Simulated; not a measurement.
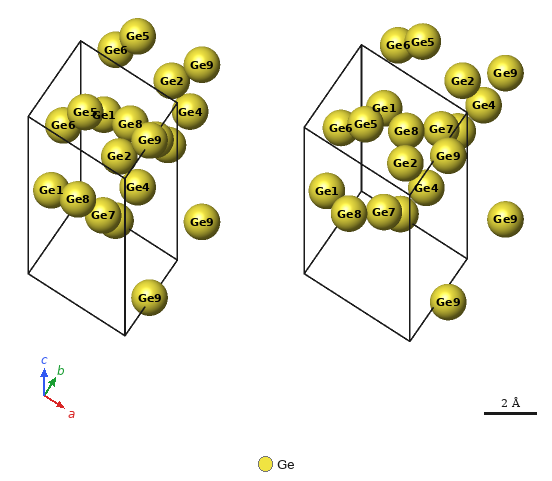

Two geometries of solid Ge (a generated structure, set up in P3_112), drawn at one scale. One is the start of a relaxation, the other its converged end. The picture is a spheres-only view of the cell of the calculation, repeated 1 × 2 × 1 with one cell outlined, seen from a free direction.

All numbers below come from DFT PBE, scalar-relativistic, plane waves, PAW. Set-up: plane-wave cutoff 420 eV; k-point mesh 6 × 6 × 6; occupations gaussian; smearing width 0.1 eV; no spin polarisation; cell and atoms relaxed; force threshold 0.01 eV/Å; at most 80 steps.

### Which one is relaxed?

The right one is the relaxed one. Over 8 accepted moves (11 points after the start) the energy falls by 22.5 meV per atom. Largest force component: 0.11 eV/Å at the start, 0.0017 eV/Å at the end. Pressure: 0.10 GPa at the start and 0.00 GPa at the end. The line search rejected the trial step at point 4 of the run, counted from 0. At 2 points the geometry stayed and the basis and grid were re-selected for the new cell (energy shift of 1.9 meV per atom at most each time). The largest moves relative to the cell, 0.48 Å, are those of Ge atoms. The drawn cell changes as follows: a = b 5.873 → 6.413 Å (+9.2 %), c 7.207 → 6.708 Å (−6.9 %); the volume changes by +11.0 %. Among the contacts that change: Ge–Ge 2.608 → 2.526 Å, Ge–Ge 2.562 → 2.512 Å, Ge–Ge 2.487 → 2.514 Å, Ge–Ge 2.602 → 2.578 Å. Bond angles that change, for instance: Ge–Ge–Ge 81.7° → 99.1°, Ge–Ge–Ge 96.5° → 82.4°, Ge–Ge–Ge 94.1° → 106.1°. The space group stays P3_112 (No. 151).

The PBE cell relaxation behind this (9 atoms in its input) took 5.3 min of wall time on one thread of Intel Xeon 6975P-C (Granite Rapids), with a peak memory of 0.83 GiB. Command: `dft run input.yaml --threads 1 --pin off --max-ram 2560MiB --backend cpu --events-out ev --progress --plain --runs-dir out`. The host was shared with other jobs. The program was a development build.
